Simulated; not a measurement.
**Two runs on CoO**

System: CoO (F-43m, 2 atoms in the cell).
Method of the first run: DFT with PBE, PAW plane waves, spin-polarised.

The structure is a generated one, with these elements put on the sites of a known structure type; it need not be a known phase. Text and figures count atoms from 1; the logs count them from 0 in places.

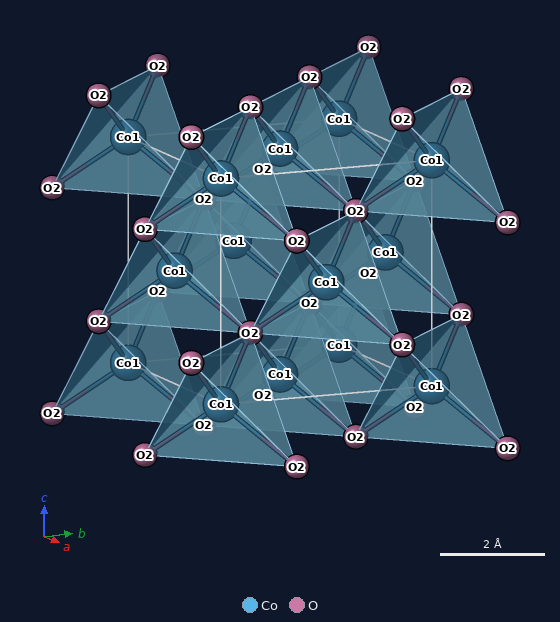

Fig. 1: The structure as given in the input (polyhedral view of the cell 4 times as large as that of the calculation, set on its symmetry axes, seen at an oblique angle; polyhedra are completed across the faces of the cell; atoms are numbered from 1 in the order of the input).

**Input, the first run**
```yaml
crystal:
  lattice:
    - [0.0, 2.22131186, 2.22131186]
    - [2.22131186, 0.0, 2.22131186]
    - [2.22131186, 2.22131186, 0.0]
  atoms:
    - { symbol: Co, position: [0.0, 0.0, 0.0], spin: 2.2 }
    - { symbol: O, position: [0.25, 0.25, 0.25], spin: 0.3 }
kpoints:
  mp_grid: { grid: [7, 7, 7], shift: [0, 0, 0] }
magnetization:
  spin_polarized: true
scf:
  occupations: { method: fermi_dirac, width: 0.015 }
hamiltonian:
  pseudopotentials: { kind: paw }
  xc: pbe
basis:
  ecutwfc: 420
output:
  forces: true
  stress: true
  eigenvalues: true
```

Launched with:
```bash
dft run input.yaml --threads 1 --pin off --max-ram 2560MiB --backend cpu --events-out ev --progress --plain --runs-dir out
```

Hardware: 1 thread of an x86-64 CPU, shared host.

**Output, shortened to warnings, some set-up lines, iterations and results (the first run)**
```
Basis set: ecut = 420 eV, 411 PW (Γ), exchange–correlation on 48×48×48 points (8 copies of the dense FFT grid, shifted against one another)
Symmetry: 24 space group operations
k-points: 20 of 343 (time reversal used)
Initial density: superposition of atomic densities (chi_scale 0.1, normalization cell, long waves kept (reshape's long-wave potential 0.00 eV rms))
[...]
SCF iter   1: F=—  HF=-5690.567879 eV  |F-HF|=—  |Δ(HF+E_count)|=         —  Δρ=1.29e-1 (↑8.07e-2 ↓1.29e-1)  dr2=7.08e0  dr2_m=2.27e-1  M=1.896 μB ∫|m|=1.896 μB  β_m=0.30  …
SCF iter   2: F=—  HF=-5690.673607 eV  |F-HF|=—  |Δ(HF+E_count)|=         —  Δρ=4.25e-2 (↑3.07e-2 ↓4.25e-2)  dr2=2.70e-1  dr2_m=3.29e-2  M=2.111 μB ∫|m|=2.111 μB  β_m=0.30  …
SCF iter   3: F=—  HF=-5691.151357 eV  |F-HF|=—  |Δ(HF+E_count)|=         —  Δρ=8.04e-2 (↑5.15e-2 ↓8.04e-2)  dr2=2.16e-1  dr2_m=8.13e-1  M=2.754 μB ∫|m|=2.755 μB  β_m=1.00  …
SCF iter   4: F=—  HF=-5692.601653 eV  |F-HF|=—  |Δ(HF+E_count)|=    1.45e0  Δρ=6.23e-2 (↑3.45e-2 ↓6.23e-2)  dr2=1.24e0  dr2_m=4.70e-2  M=2.640 μB ∫|m|=2.641 μB  β_m=0.30  …
SCF iter   5: F=—  HF=-5692.400228 eV  |F-HF|=—  |Δ(HF+E_count)|=   2.01e-1  Δρ=9.26e-3 (↑8.78e-3 ↓9.26e-3)  dr2=2.94e-2  dr2_m=3.40e-3  M=2.752 μB ∫|m|=2.755 μB  β_m=0.28  …
SCF iter   6: F=—  HF=-5692.399935 eV  |F-HF|=—  |Δ(HF+E_count)|=   2.94e-4  Δρ=5.28e-3 (↑3.78e-3 ↓5.28e-3)  dr2=5.70e-3  dr2_m=2.69e-3  M=2.742 μB ∫|m|=2.745 μB  β_m=0.64  …
SCF iter   7: F=—  HF=-5692.417188 eV  |F-HF|=—  |Δ(HF+E_count)|=   1.73e-2  Δρ=3.84e-3 (↑3.84e-3 ↓1.18e-3)  dr2=1.52e-3  dr2_m=1.01e-3  M=2.734 μB ∫|m|=2.738 μB  β_m=0.49  …
SCF iter   8: F=—  HF=-5692.416616 eV  |F-HF|=—  |Δ(HF+E_count)|=   5.72e-4  Δρ=1.79e-3 (↑1.79e-3 ↓1.05e-3)  dr2=1.74e-4  dr2_m=3.79e-4  M=2.736 μB ∫|m|=2.740 μB  β_m=0.75  …
SCF iter   9: F=—  HF=-5692.416710 eV  |F-HF|=—  |Δ(HF+E_count)|=   9.42e-5  Δρ=1.26e-3 (↑1.26e-3 ↓9.11e-4)  dr2=1.22e-4  dr2_m=2.06e-4  M=2.732 μB ∫|m|=2.736 μB  β_m=0.87  …
SCF iter  10: F=—  HF=-5692.416725 eV  |F-HF|=—  |Δ(HF+E_count)|=   1.53e-5  Δρ=9.51e-5 (↑6.34e-5 ↓9.51e-5)  dr2=9.11e-7  dr2_m=8.61e-7  M=2.731 μB ∫|m|=2.734 μB  β_m=0.94  …
SCF iter  11: F=—  HF=-5692.416800 eV  |F-HF|=—  |Δ(HF+E_count)|=   7.46e-5  Δρ=1.61e-5 (↑5.44e-6 ↓1.61e-5)  dr2=4.69e-8  dr2_m=1.46e-8  M=2.730 μB ∫|m|=2.734 μB  β_m=0.97  …
SCF iter  12: F=-5692.416800 eV  HF=-5692.416800 eV  |F-HF|=1.62e-9  |Δ(HF+E_count)|=   2.71e-8  Δρ=3.74e-6 (↑1.33e-6 ↓3.74e-6)  dr2=1.96e-9  dr2_m=9.51e-10  M=2.730 μB …
SCF 1 converged in 12 iterations: F = -5692.416800 eV  dr2 = 1.96e-9
SCF converged after 12 iterations
Magnetization: 2.7304 μB (12.8652 up, 10.1348 down)
Absolute magnetization: 2.7337 μB (∫|ρ↑−ρ↓|, with the PAW one-centre terms)
Spin contamination: 0.0123 ħ² per cell (⟨S²⟩ above its minimum at these occupations)
Per-site moments (μB) at R_I (Å): [(2.188204936241197, 0.7935314064511609), (0.30243263068046417, 0.7935314064511609)]
Free energy (F): -5692.416800 eV
Harris-Foulkes:  -5692.416800 eV  (|F-HF|=1.62e-9)
Internal energy: -5692.415058 eV  (E = F + TS)
E sigma→0 (E₀):  -5692.415929 eV
Entropy (-TS):   -0.001742 eV (-0.871 meV/atom)
Fermi energy:    11.753504 eV
--- Per-component energies (eV) ---
  E_band       = -354.399373
  E_kinetic    = 620.591790
  E_local      = -3814.780160  (includes V_loc(G=0)·N_el)
  E_nonlocal   = 512.213923
  E_hartree    = 1575.129290
  E_xc         = -229.247490
  E_vxc        = -294.635814  (∫ρ·V_xc dr)
  E_paw        = -1676.339321  (= ΣΔE_a)
  E_vpaw       = -528.051771  (= ΣTr[D̂ρ^β])
  E_aug_tail   = 0.002529  (compensation charges beyond the density's cutoff)
  E_ewald      = -2679.985618
  E_smearing   = -0.001742  (= −TS)
  E_closure    = 0.000000  (closes the sum)
  Σ components = -5692.416800   (vs F -5692.416800, Δ=0.00e0)
--- Forces (eV/Å), atoms counted from 1 ---
  atom   1  Co     0.00000000     0.00000000    -0.00000000
  atom   2  O      0.00000000    -0.00000000    -0.00000000
  max |Σ_I F_I| component: 5.55e-17 eV/Å
--- Stress (GPa, compression-positive) ---
        6.032382       0.000000      -0.000000
       -0.000000       6.032382       0.000000
       -0.000000       0.000000       6.032382
  P = ⅓ Tr σ = 6.0324 GPa (60.324 kbar)
```

The input of the second run differs as follows (lines with − go, lines with + come):
```diff
-  occupations: { method: fermi_dirac, width: 0.015 }
+  occupations: { method: fermi_dirac, width: 0.05 }
+  xc_grid: 4
+  write_density: true
+  write_potential: true
+  elf: true
+  volumetric_format: npy
```

Predict how the results change.

The energy of the second run (smearing taken to zero) is 0.14 meV per atom lower, the joint effect of these numerical settings. The net moment of the cell goes from 2.73 to 2.58 μB. The pressure goes from 6.03 to 4.44 GPa. The number of SCF iterations is the same.

**Output, shortened to warnings, some set-up lines, iterations and results (the second run)**
```
Basis set: ecut = 420 eV, 411 PW (Γ), exchange–correlation on 96×96×96 points (64 copies of the dense FFT grid, shifted against one another)
Symmetry: 24 space group operations
k-points: 20 of 343 (time reversal used)
Initial density: superposition of atomic densities (chi_scale 0.1, normalization cell, long waves kept (reshape's long-wave potential 0.00 eV rms))
[...]
SCF iter   1: F=—  HF=-5690.573496 eV  |F-HF|=—  |Δ(HF+E_count)|=         —  Δρ=1.34e-1 (↑7.82e-2 ↓1.34e-1)  dr2=7.13e0  dr2_m=3.02e-1  M=1.827 μB ∫|m|=1.827 μB  β_m=0.30  …
SCF iter   2: F=—  HF=-5690.941287 eV  |F-HF|=—  |Δ(HF+E_count)|=   3.68e-1  Δρ=5.83e-2 (↑3.14e-2 ↓5.83e-2)  dr2=1.41e0  dr2_m=9.14e-2  M=1.916 μB ∫|m|=1.917 μB  β_m=0.39  …
SCF iter   3: F=—  HF=-5691.697063 eV  |F-HF|=—  |Δ(HF+E_count)|=   7.56e-1  Δρ=2.79e-2 (↑1.79e-2 ↓2.79e-2)  dr2=1.26e-1  dr2_m=4.43e-2  M=2.147 μB ∫|m|=2.148 μB  β_m=0.54  …
SCF iter   4: F=—  HF=-5692.226858 eV  |F-HF|=—  |Δ(HF+E_count)|=   5.30e-1  Δρ=3.31e-2 (↑1.01e-2 ↓3.31e-2)  dr2=1.05e-1  dr2_m=6.80e-2  M=2.291 μB ∫|m|=2.294 μB  β_m=0.77  …
SCF iter   5: F=—  HF=-5692.407266 eV  |F-HF|=—  |Δ(HF+E_count)|=   1.80e-1  Δρ=2.89e-2 (↑2.89e-2 ↓2.22e-2)  dr2=8.97e-2  dr2_m=1.09e-1  M=2.535 μB ∫|m|=2.538 μB  β_m=0.30  …
SCF iter   6: F=—  HF=-5692.383277 eV  |F-HF|=—  |Δ(HF+E_count)|=   2.40e-2  Δρ=6.89e-3 (↑5.08e-3 ↓6.89e-3)  dr2=1.69e-2  dr2_m=1.78e-3  M=2.450 μB ∫|m|=2.453 μB  β_m=0.61  …
SCF iter   7: F=—  HF=-5692.426366 eV  |F-HF|=—  |Δ(HF+E_count)|=   4.31e-2  Δρ=3.77e-3 (↑3.77e-3 ↓1.50e-3)  dr2=2.00e-3  dr2_m=8.81e-4  M=2.561 μB ∫|m|=2.566 μB  β_m=0.64  …
SCF iter   8: F=—  HF=-5692.426709 eV  |F-HF|=—  |Δ(HF+E_count)|=   3.44e-4  Δρ=1.19e-3 (↑1.19e-3 ↓1.16e-3)  dr2=6.99e-6  dr2_m=2.70e-4  M=2.573 μB ∫|m|=2.577 μB  β_m=0.82  …
SCF iter   9: F=—  HF=-5692.426732 eV  |F-HF|=—  |Δ(HF+E_count)|=   2.26e-5  Δρ=4.27e-4 (↑4.27e-4 ↓3.25e-4)  dr2=3.75e-6  dr2_m=2.76e-5  M=2.576 μB ∫|m|=2.580 μB  β_m=0.87  …
SCF iter  10: F=—  HF=-5692.426807 eV  |F-HF|=—  |Δ(HF+E_count)|=   7.46e-5  Δρ=2.47e-4 (↑2.47e-4 ↓1.99e-4)  dr2=9.64e-7  dr2_m=9.77e-6  M=2.579 μB ∫|m|=2.583 μB  β_m=0.94  …
SCF iter  11: F=—  HF=-5692.426806 eV  |F-HF|=—  |Δ(HF+E_count)|=   5.81e-7  Δρ=2.00e-5 (↑9.90e-6 ↓2.00e-5)  dr2=9.22e-8  dr2_m=2.30e-8  M=2.580 μB ∫|m|=2.584 μB  β_m=0.97  …
SCF iter  12: F=-5692.426806 eV  HF=-5692.426806 eV  |F-HF|=1.58e-8  |Δ(HF+E_count)|=   5.30e-8  Δρ=7.69e-6 (↑3.06e-6 ↓7.69e-6)  dr2=1.98e-8  dr2_m=1.46e-9  M=2.580 μB …
SCF 1 converged in 12 iterations: F = -5692.426806 eV  dr2 = 1.98e-8
SCF converged after 12 iterations
Magnetization: 2.5798 μB (12.7899 up, 10.2101 down)
Absolute magnetization: 2.5840 μB (∫|ρ↑−ρ↓|, with the PAW one-centre terms)
Spin contamination: 0.0146 ħ² per cell (⟨S²⟩ above its minimum at these occupations)
Per-site moments (μB) at R_I (Å): [(2.085652658621686, 0.7935314064511609), (0.2712150403903808, 0.7935314064511609)]
Free energy (F): -5692.426806 eV
Harris-Foulkes:  -5692.426806 eV  (|F-HF|=1.58e-8)
Internal energy: -5692.405593 eV  (E = F + TS)
E sigma→0 (E₀):  -5692.416200 eV
Entropy (-TS):   -0.021213 eV (-10.606 meV/atom)
Fermi energy:    11.741665 eV
--- Per-component energies (eV) ---
  E_band       = -354.414979
  E_kinetic    = 620.595458
  E_local      = -3814.699078  (includes V_loc(G=0)·N_el)
  E_nonlocal   = 512.023212
  E_hartree    = 1575.107499
  E_xc         = -229.236799
  E_vxc        = -294.622733  (∫ρ·V_xc dr)
  E_paw        = -1676.212791  (= ΣΔE_a)
  E_vpaw       = -527.934581  (= ΣTr[D̂ρ^β])
  E_aug_tail   = 0.002523  (compensation charges beyond the density's cutoff)
  E_ewald      = -2679.985618
  E_smearing   = -0.021213  (= −TS)
  E_closure    = 0.000000  (closes the sum)
  Σ components = -5692.426806   (vs F -5692.426806, Δ=0.00e0)
--- Forces (eV/Å), atoms counted from 1 ---
  atom   1  Co    -0.00000000     0.00000000     0.00000000
  atom   2  O      0.00000000    -0.00000000    -0.00000000
  max |Σ_I F_I| component: 3.01e-17 eV/Å
--- Stress (GPa, compression-positive) ---
        4.438778       0.000000      -0.000000
        0.000000       4.438778      -0.000000
       -0.000000       0.000000       4.438778
  P = ⅓ Tr σ = 4.4388 GPa (44.388 kbar)
```

**The two runs side by side**

| quantity | the first run | the second run |
| --- | --- | --- |
| outcome | converged | converged |
| free energy per atom (eV) | −2846.2084 | −2846.2134 |
| energy per atom, smearing taken to zero (eV) | −2846.2080 | −2846.2081 |
| net moment of the cell (μB) | 2.73 | 2.58 |
| absolute moment of the cell (μB) | 2.73 | 2.58 |
| pressure (GPa) | 6.03 | 4.44 |
| largest force (eV/Å) | 0.000 | 0.000 |
| SCF iterations | 12 | 12 |
| irreducible k-points | 20 | 20 |
| plane waves at Γ | 411 | 411 |
| wall time (shared host) | 3.1 s | 3.8 s |

For the first run: The cell is under a pressure of 6.0 GPa at this level, so it is not at its volume of zero pressure.
